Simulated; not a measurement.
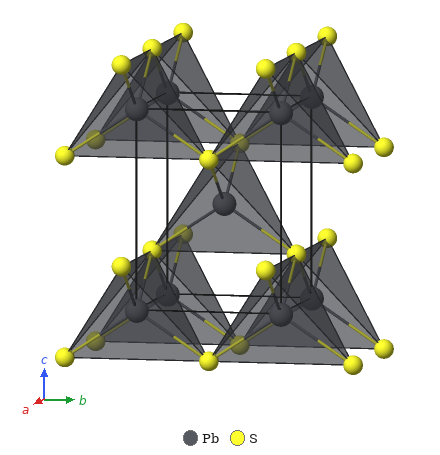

Polyhedral representation of a periodic structure, projected slightly off an axis. Thin lines show the conventional unit cell, with boundary atoms drawn in all their periodic places. Some neighbours outside the box are added.

PbS, space group Imm2 (No. 44), a = 4.532 Å, b = 4.805 Å, c = 6.602 Å, α = 90.00°, β = 90.00°, γ = 90.00°. The cell started as a structure type filled with these elements by a generator (whether the compound takes this form wasn't checked). The cell was then strained or its atoms displaced on purpose. It was run through an electronic-structure code as a DFT input.

This one geometry was computed with an electronic-structure code (DFT, plane waves, PAW) at three levels of theory: HSE06, PBE and r2SCAN. It was relaxed with r2SCAN and then strained.

**How does the band gap change with the level of theory?**

PBE: a gap of 0.79 eV, indirect; r2SCAN: a gap of 0.94 eV, indirect; HSE06: a gap of 1.28 eV, indirect.

**Collect the results in a table.**

| level | cutoff (eV) | k-mesh of the run's cell | gap (eV) | pressure (GPa) |
| --- | --- | --- | --- | --- |
| HSE06 | 420 | 4×4×4 | 1.28 | 0.0 |
| PBE | 420 | 6×6×6 | 0.79 | 0.7 |
| r2SCAN | 500 | 6×6×6 | 0.94 | -0.1 |

Gaps are taken on the k-mesh or band path of each run.

Wall time of the runs with 2 atoms in the input: PBE single point, 1.4 s; r2SCAN single point, 2.5 s; HSE06 single point, 17 s. They ran on 4 threads of Intel Xeon Platinum 8559C (Emerald Rapids). This isn't a like-for-like benchmark. The hosts were shared, and the program was a development build.
